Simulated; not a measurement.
**Single-point calculation, with input and output: Ir**

- system: Ir (Fm-3m, 1 atom in the cell)
- method: DFT, PBEsol, plane waves, PAW, Ueff = 3 eV on Ir d, no spin polarisation

Figures and captions count atoms from 1; the log counts them from 0 in places.

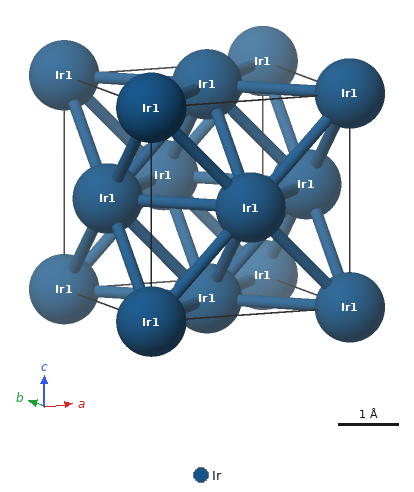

Figure 1. The structure (ball-and-stick view of the cell 4 times as large as that of the calculation, set on its symmetry axes, seen slightly off an axis; atoms are numbered from 1 in the order of the input). An atom can appear more than once, as a periodic image.

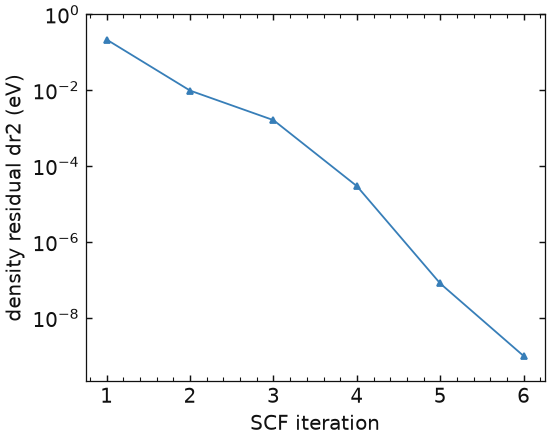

Figure 2. Convergence of the self-consistent field: density residual dr2 against the SCF iteration. The residual falls at every step.

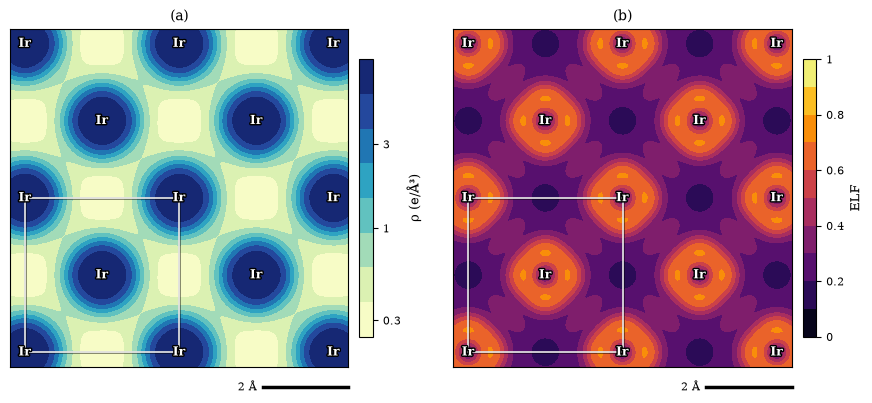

Figure 3. (a) valence electron density; (b) electron localisation function on the (100) plane of the conventional cell. The section cuts through Ir sites. Ir–Ir (2.56 Å): the density is about 0.6 e/Å³ at the midpoint; the ELF is about 0.35 at the midpoint (metallic bonding. Away from the nuclei the density in this plane falls to 0.24 e/Å³ at its lowest. The strong features right at Ir lie inside the PAW spheres (semicore, d or f shells) and say nothing about bonding. In a PAW calculation such maps are meaningful between the atoms, not at the nuclei.

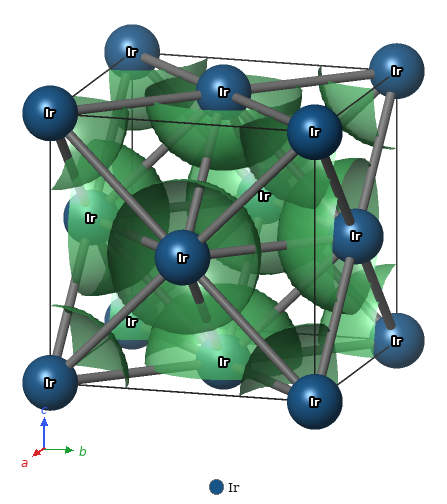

Figure 4. Isosurface of the valence electron density at 0.8 e/Å³ (green), seen slightly off an axis. Sticks mark near contacts. The outline is the cell set on symmetry axes. At this value the density breaks into separate islands; it holds about 80 % of the electrons treated as valence (semicore included). It is pinched off along the Ir–Ir (2.56 Å) contacts. On the grid the lowest density along these lines, outside the cores, is 0.6 e/Å³ (Ir–Ir, 2.56 Å).

These pictures come from the run below.

## Input
```yaml
crystal:
  lattice:
    - [0.0, 1.8076625852, 1.8076625852]
    - [1.8076625852, 0.0, 1.8076625852]
    - [1.8076625852, 1.8076625852, 0.0]
  atoms:
    - { symbol: Ir, position: [0.0, 0.0, 0.0] }
kpoints:
  mp_grid: { grid: [19, 19, 19] }
scf:
  occupations: { method: fermi_dirac, width: 0.1 }
hamiltonian:
  xc: pbesol
  pseudopotentials: { kind: paw }
  hubbard: { sites: [{ species: Ir, l: d, u_eff: 3.0 }], double_counting: amf }
output:
  forces: true
  stress: true
  eigenvalues: true
  populations: true
  write_density: true
  write_potential: true
  elf: true
  volumetric_format: npy
```

Command:
```bash
dft run input.yaml --threads 1 --pin off --max-ram 2048MiB --backend cpu --events-out ev --progress --plain --runs-dir out
```

## The program's output
```
Ir: projections on atomic orbitals take those of the free atom [Kr 4d10 4f14] 5s2 5p6 5d7 6s2, of charge +0.00 (hamiltonian.pseudopotentials.projection_atoms); the dataset's partial waves leave at most 8.4e-5 of an orbital's norm unspanned inside its sphere
Engine: dft, aarch64-unknown-linux-gnu
Pseudopotentials: kind: paw
Pseudopotential: Ir, paw, valence charge 17, recommended cutoff 420 eV (normal), Ir.paw
Functional definition: PBEsol
  exchange = pbesol_x
  correlation = pbesol_c
Crystal: 1 atoms, lattice volume = 11.814 Å³
Basis set: ecut = 420 eV, 259 PW (Γ), exchange–correlation on 36×36×36 points (8 copies of the dense FFT grid, shifted against one another)
Bands: 13, of which v1, the nominal top of the filled ones, is band 9 counted from 1 (8 counted from 0)
Symmetry: 48 space group operations
Space group: Fm-3m (ITA 225), of the structure as read, at distance tolerance 2.3e-5 Å
k-points: 220 of 6859
Non-local potential: Ir, projectors of the file, l = 0: 3, l = 1: 2, l = 2: 2, l = 3: 1
PAW form: soft (Blöchl's): semilocal exchange-correlation on the pseudo side does not see the compensation charge
PAW frozen core: Ir, regenerated for the run's functional, and the local potential with it (the file was generated under x = pbe(κ = 0.804, μ = 0.2195149727645171), c = pbe(β = 0.06672455060314922))
PAW one-centre angular grid: Ir, 590 points (default); XC on 64 Gauss nodes
Initial density: superposition of atomic densities (chi_scale 0.1, normalization cell)
Initial wavefunctions: pseudopotential atomic-orbital guess
Functional: x = pbesol(κ = 0.804, μ = 0.12345679012345678), c = pbesol(β = 0.046)
iter 1 solved again at ethr=1.26e-3 eV; its pass at ethr=3.10e-3 eV (dr2=2.14e-1 eV) is discarded
SCF iter   1: F=—  HF=-11798.524137 eV  |F-HF|=—  |Δ(HF+E_count)|=         —  Δρ=5.46e-2  dr2=2.16e-1  ethr=1.26e-3  ⟨swp⟩=1.0  Hψ=18559  notcnv=0
preconditioner: auto → none  [metal: Δε(μ)=0.010 eV  Ē_g=16.529 eV  σ=0.100 eV  W_gap=0.03  n_scr=0 (ndim 8)  ℏωp=32.4 eV  f_vac=0.000  D(μ)=0.85/eV (n_scr^D=14)]
SCF iter   2: F=—  HF=-11798.457192 eV  |F-HF|=—  |Δ(HF+E_count)|=   6.69e-2  Δρ=2.09e-2  dr2=9.79e-3  ethr=1.26e-3  ⟨swp⟩=2.1  Hψ=4779  notcnv=0
SCF iter   3: F=—  HF=-11798.462006 eV  |F-HF|=—  |Δ(HF+E_count)|=   4.81e-3  Δρ=7.58e-3  dr2=1.63e-3  ethr=5.76e-5  ⟨swp⟩=1.0  Hψ=3812  notcnv=0
SCF iter   4: F=—  HF=-11798.463334 eV  |F-HF|=—  |Δ(HF+E_count)|=   1.33e-3  Δρ=1.11e-3  dr2=2.98e-5  ethr=9.59e-6  ⟨swp⟩=1.9  Hψ=3977  notcnv=0
SCF iter   5: F=—  HF=-11798.463390 eV  |F-HF|=—  |Δ(HF+E_count)|=   5.61e-5  Δρ=5.04e-5  dr2=8.10e-8  ethr=5.88e-10  ⟨swp⟩=7.6  Hψ=20517  notcnv=0
SCF iter   6: F=-11798.463390 eV  HF=-11798.463390 eV  |F-HF|=3.38e-10  |Δ(HF+E_count)|=   1.55e-8  Δρ=4.38e-6  dr2=9.96e-10  ethr=4.77e-10  ⟨swp⟩=5.7  Hψ=14503  notcnv=0
SCF 1 converged in 6 iterations: F = -11798.463390 eV  dr2 = 9.96e-10
  greatest PAW one-centre occupation: 1.000 electrons in one spin orbital (limit 2), on the Ir atom at site 0 (counted from 0), in its partial waves of l = 0
SCF converged after 6 iterations
Free energy (F): -11798.463390 eV
Harris-Foulkes:  -11798.463390 eV  (|F-HF|=3.38e-10)
Internal energy: -11798.436958 eV  (E = F + TS)
E sigma→0 (E₀):  -11798.450174 eV
Entropy (-TS):   -0.026432 eV (-26.432 meV/atom)
Fermi energy:    31.992768 eV
--- Per-component energies (eV) ---
  E_band       = 7.216509
  E_kinetic    = 633.931845
  E_local      = -858.330129  (includes V_loc(G=0)·N_el)
  E_nonlocal   = 77.024328
  E_hartree    = 347.702914
  E_xc         = -270.276356
  E_vxc        = -304.681781  (∫ρ·V_xc dr)
  E_hubbard    = -0.038460  (on-site DFT+U / exact-exchange correction)
  E_vhub       = -0.076913  (the Hubbard potential's part of the band-sum identity)
  E_paw        = -9089.964562  (= ΣΔE_a)
  E_vpaw       = -236.057738  (= ΣTr[D̂ρ^β])
  E_aug_tail   = 0.000069  (compensation charges beyond the density's cutoff)
  E_ewald      = -2638.751891
  E_core_change = 0.265285  (= ΣΔE_core)
  E_smearing   = -0.026432  (= −TS)
  E_closure    = 0.000000  (closes the sum)
  Σ components = -11798.463390   (vs F -11798.463390, Δ=0.00e0)
DFT+U double counting: amf (around mean field; hamiltonian.hubbard.double_counting)
--- Forces (eV/Å), atoms counted from 1 ---
  atom   1  Ir     0.00000000     0.00000000    -0.00000000
  max |Σ_I F_I| component: 7.81e-32 eV/Å
--- Stress (GPa, compression-positive) ---
      103.847279      -0.000000      -0.000000
        0.000000     103.847279      -0.000000
       -0.000000       0.000000     103.847279
  P = ⅓ Tr σ = 103.8473 GPa (1038.473 kbar)
--- Band table (eV; the first three rows and the last of 220) ---
  k-point 0: bands = ["-61.4748", "-17.6786", "-17.6786", "-17.6786", "18.8440", "27.0190", "27.0190", "27.0190", "30.3167", "30.3167", "44.8571", "51.4389", "51.4389"]
  k-point 1: bands = ["-61.4706", "-17.7216", "-17.6841", "-17.6841", "18.9971", "26.9267", "27.0881", "27.0881", "30.2628", "30.2628", "45.1388", "50.8032", "51.7050"]
  k-point 2: bands = ["-61.4587", "-17.8449", "-17.7002", "-17.7002", "19.4383", "26.6905", "27.2698", "27.2698", "30.1409", "30.1409", "45.9162", "49.5109", "52.4826"]
  k-point 219: bands = ["-61.2722", "-18.6858", "-18.6293", "-18.2309", "23.6665", "25.5007", "26.1849", "29.4411", "34.1291", "41.2451", "42.2903", "43.2881", "47.6273"]
Occupation matrices written to [file]
--- Löwdin populations: 1 site ---
  site symbol       q [e]
     0     Ir     16.8081
  spilling = 0.011289 (of n_electrons = 17.000000)
```

## File populations.tsv
```
# site	symbol	l	j	q
# orbitals = lowdin
# n_electrons = 17.000000
# spilling = 0.011289
# projection_atom_Ir: [Kr 4d10 4f14] 5s2 5p6 5d7 6s2
0	Ir	0_5S	-	1.981799
0	Ir	0_6S	-	0.946942
0	Ir	1_5P	-	5.995280
0	Ir	2_5D	-	7.884060
```

## File rho_z.tsv
```
# z_ang	rho[e/angstrom^3]
# format = dft-planar-average/11
# lattice	0.000000000	1.807662585	1.807662585
# lattice	1.807662585	0.000000000	1.807662585
# lattice	1.807662585	1.807662585	0.000000000
# sites	1
# site	77	0.000000000	0.000000000	0.000000000
0.000000	2.512846e0
0.142023	2.452382e0
0.284047	2.264734e0
0.426070	1.952700e0
0.568094	1.560411e0
0.710117	1.168172e0
0.852140	8.517727e-1
0.994164	6.462303e-1
1.136187	5.422491e-1
1.278210	5.122106e-1
1.420234	5.422491e-1
1.562257	6.462303e-1
1.704281	8.517727e-1
1.846304	1.168172e0
1.988327	1.560411e0
2.130351	1.952700e0
2.272374	2.264734e0
2.414398	2.452382e0
```

## File v_z.tsv
```
# z_ang	v_es[eV]	v_tot[eV]
# format = dft-planar-average/11
# xc	pbesol
# density_cutoff_ev	1680
# datasets	Ir=:simpson_from_first_knot:soft:shift=-882491
# lattice	0.000000000	1.807662585	1.807662585
# lattice	1.807662585	0.000000000	1.807662585
# lattice	1.807662585	1.807662585	0.000000000
# sites	1
# site	77	0.000000000	0.000000000	0.000000000
0.000000	2.968745e0	-1.574456e1
0.142023	3.620624e0	-1.495220e1
0.284047	5.499481e0	-1.263842e1
0.426070	8.408717e0	-8.995159e0
0.568094	1.209008e1	-4.336022e0
0.710117	1.621985e1	8.896461e-1
0.852140	2.034741e1	6.058226e0
0.994164	2.387590e1	1.040928e1
1.136187	2.622275e1	1.326548e1
1.278210	2.704077e1	1.425360e1
1.420234	2.622275e1	1.326548e1
1.562257	2.387590e1	1.040928e1
1.704281	2.034741e1	6.058226e0
1.846304	1.621985e1	8.896461e-1
1.988327	1.209008e1	-4.336022e0
2.130351	8.408717e0	-8.995159e0
2.272374	5.499481e0	-1.263842e1
2.414398	3.620624e0	-1.495220e1
```

## Results in brief

```csv
quantity,value
outcome,converged
space group (tolerance 0.01 Å),Fm-3m (225)
electrons treated,17
free energy,−11798.4634 eV
Fermi energy,31.993 eV
pressure,103.85 GPa
largest force (length of the vector),under 0.001 eV/Å
hardware,"1 thread of Arm Neoverse V1, 24 GiB of memory available, shared host"
wall time,6.1 s
peak memory,0.3 GiB
```

## Notes

Settings noted for this run: hamiltonian.hubbard = {"sites": [{"species": "Ir", "l": "d", "u_eff": 3.0}], "double_counting": "amf"}. Spin–orbit coupling is left out, which matters for Ir. The cell is under a pressure of 104 GPa at this level, so it is not at its volume of zero pressure.
